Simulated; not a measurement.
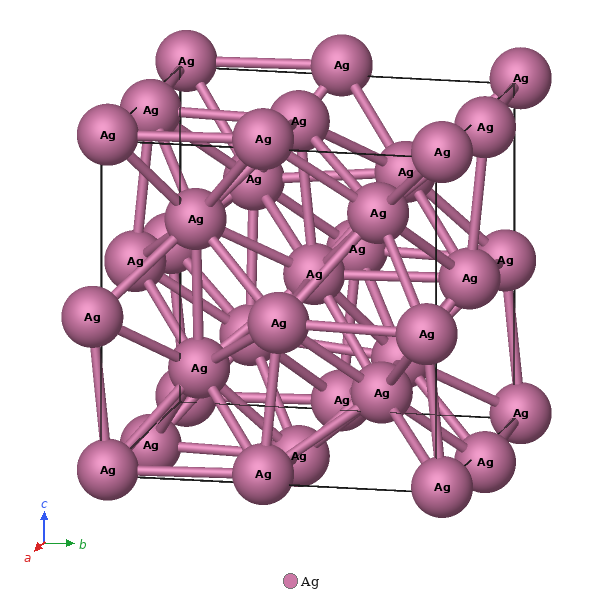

The image is a ball-and-stick drawing of a crystal, viewed slightly off an axis. Atoms at the boundary of the conventional unit cell (the box) are drawn once for each face, edge or corner they touch.

Ag, space group I-43d (No. 220), a = 6.613 Å, b = 6.613 Å, c = 6.613 Å, α = 90.00°, β = 90.00°, γ = 90.00°. The cell started as a structure type filled with this element by a generator (whether the element takes this form wasn't checked). Earlier steps of the study, as a rule a relaxation of our own, may have changed the cell and positions, so they can lie some per cent off the listed ones. A calculation with the program used it as input.

This one geometry was computed with an electronic-structure code (DFT, plane waves, PAW) at three levels of theory: PBE, PBEsol and r2SCAN.

Q: Which level gives the highest pressure at this volume, and what does that say about its equilibrium volume?

A: Highest: PBE (0.0 GPa), which points to the largest equilibrium volume. Lowest, with the smallest volume: PBEsol (-6.6 GPa). Levels within 0.5 GPa of each other can't be told apart.

Q: How does the band gap change with the level of theory?

A: All levels give a metal.

Q: Collect the results in a table.

A:
| level | cutoff (eV) | k-mesh of the run's cell | gap (eV) | pressure (GPa) |
| --- | --- | --- | --- | --- |
| PBE | 420 | 8×8×8 | metal | 0.0 |
| PBEsol | 420 | 8×8×8 | metal | -6.6 |
| r2SCAN | 500 | 8×8×8 | metal | -3.0 |

Gaps are taken on the k-mesh, the band path or extra points of each run.

Wall time of the runs with 8 atoms in the input: PBEsol single point, 4.3 min; PBE single point, 4.4 min; r2SCAN single point, 6 min. They ran on one thread of Arm Neoverse V2. Launch command: `dft run input.yaml --threads 1 --pin off --max-ram 2560MiB --backend cpu --events-out ev --progress --plain --runs-dir out`. The times give a sense of scale, and aren't a controlled comparison. The hosts were shared, so the times are rough. The program was a development build.
